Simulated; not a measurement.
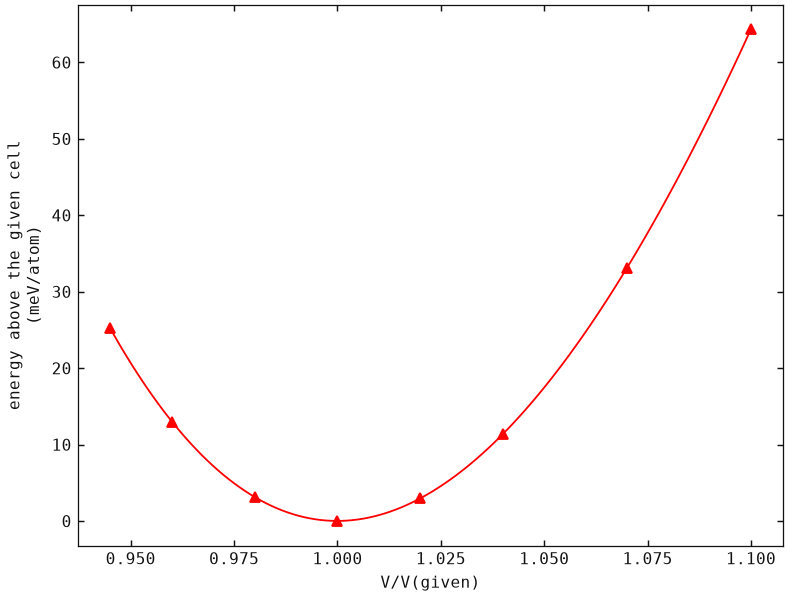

The figure shows the energy above the given cell against V/V(given) for HfAs, space group P6_3/mmc (No. 194) (cell built by us, not taken from a database).

Structure:
```
CELL_PARAMETERS angstrom
3.70733 0.00000 0.00000
-1.85367 3.21064 0.00000
0.00000 0.00000 6.75352
ATOMIC_POSITIONS crystal
Hf 0.33333 0.66667 0.25000
Hf 0.66667 0.33333 0.75000
As 0.00000 0.00000 0.00000
As 0.00000 0.00000 0.50000
```

Method: plane-wave density functional theory, PAW datasets, Gaussian smearing 0.05 eV: equation of state, the given cell scaled in volume with shape and atoms relaxed at each volume (as far as symmetry leaves them free); third-order Birch-Murnaghan fit. Level: PBE, no spin polarisation.

- PAW set: soft_2
- wave cutoff: 420 eV
- k mesh: 10×10×6

V(given) is 20.10 Å³/atom.

From this curve and the settings, what does the calculation give for the pressure at the same points?

The pressure falls from 7.7 GPa at V/V(given) 0.945 to −9.4 GPa at 1.100, and changes sign near 1.000.

```
V/V(given)  pressure (GPa)
     0.945             7.7
     0.960             5.4
     0.980             2.6
     1.000             0.0
     1.020            -2.3
     1.040            -4.4
     1.070            -7.1
     1.100            -9.4
```

Wall time of the runs with 4 atoms in the input, where recorded: PBE fixed-volume relaxation (7 runs), 14 to 35 s each; PBE single point, 49 s. They ran on 2 threads of Arm Neoverse V1. Launch command: `dft run input.yaml --threads 2 --pin off --max-ram 2662MiB --backend cpu --events-out ev --progress --plain --runs-dir out`. This isn't a like-for-like benchmark. The hosts were shared with other jobs. The program was a development build.
